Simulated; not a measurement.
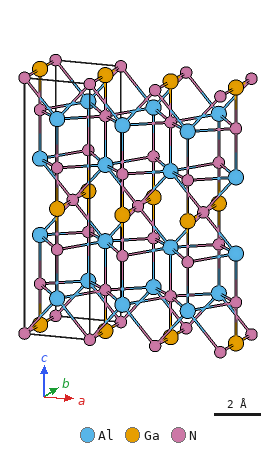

Solid Al$_{2}$GaN$_{3}$ (built on the Ca2CuO3-71 type type), before the relaxation. Style: ball-and-stick. Shown: the conventional cell (2 times the calculation's cell), repeated 3 × 1 × 1 with one cell outlined, slightly off an axis. Lengths and directions refer to the drawn axes.

Method: DFT, PBEsol, plane waves, PAW.

Input
```yaml
crystal:
  lattice:
    - [-1.54838022, 1.80199571, 5.77269839]
    - [1.54838022, -1.80199571, 5.77269839]
    - [1.54838022, 1.80199571, -5.77269839]
  atoms:
    - { symbol: Al, position: [0.85083158, 0.35083158, 0.5] }
    - { symbol: Al, position: [0.14916842, 0.64916842, 0.5] }
    - { symbol: Ga, position: [0.5, 0.0, 0.5] }
    - { symbol: "N", position: [0.0, 0.0, 0.0] }
    - { symbol: "N", position: [0.34002526, 0.84002526, 0.5] }
    - { symbol: "N", position: [0.65997474, 0.15997474, 0.5] }
kpoints:
  mp_grid: { grid: [8, 8, 8] }
hamiltonian:
  xc: pbesol
scf:
  occupations: { method: fermi_dirac, width: 0.03 }
relax:
  f_tol: 0.01
  cell: {}
  max_steps: 120
output:
  write_density: true
  write_potential: true
  elf: true
  volumetric_format: npy
```

Command:
```bash
dft run input.yaml --threads 2 --pin off --max-ram 2211MiB --backend cpu --events-out ev --progress --plain --runs-dir out
```

Q: Predict the outcome.

A: The largest moves relative to the cell, 0.37 Å, are those of Al1 and Al2. Al1 goes along −c. By element the largest moves are Al 0.37 Å, N 0.22 Å. Ga stays in place. Cell: a 3.097 → 2.885 Å (−6.8 %), b 3.604 → 3.287 Å (−8.8 %), c 11.545 → 13.231 Å (+14.6 %). Volume −2.6 %. Near-neighbour distances that change, for instance: Ga3–N5 1.847 → 2.337 Å, Al1–N4 2.316 → 2.751 Å, Al1–N6 2.204 → 1.936 Å, Al1–N5 2.379 → 2.187 Å. Among the angles between lasting bonds that change: N5–Al1–N5 174.0° → 179.7°, Al1–N5–Al1 174.0° → 179.7°, N5–Al1–N6 87.0° → 90.1°. The space group stays Immm (No. 71). The energy falls by 253 meV per atom in 16 accepted moves (20 points after the start). The largest force component goes from 3.7 to 0.0016 eV/Å. Pressure: −4.68 GPa at the start and −0.01 GPa at the end. The line search rejected the trial step at point 7 of the run, counted from 0. The SCF was repeated 3 times at an unchanged geometry on a basis and grid sized afresh for the cell, which shifted the energy by 4.3 meV per atom at most. Cost: 110 s on 2 threads of Arm Neoverse V1, with other jobs on the host, peak memory 0.45 GiB.

The structure at the end:

```
Al Ga N
1.0
    -1.44232    1.64368    6.61545
     1.44232   -1.64368    6.61545
     1.44232    1.64368   -6.61545
Al Ga N
2 1 3
Direct
  0.82296 0.32296 0.50000
  0.17704 0.67704 0.50000
  0.50000 0.00000 0.50000
  0.00000 0.00000 0.00000
  0.32336 0.82336 0.50000
  0.67664 0.17664 0.50000
```

After the run, drawn alike:

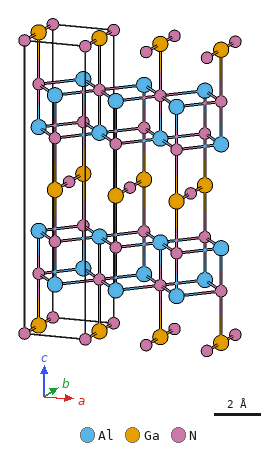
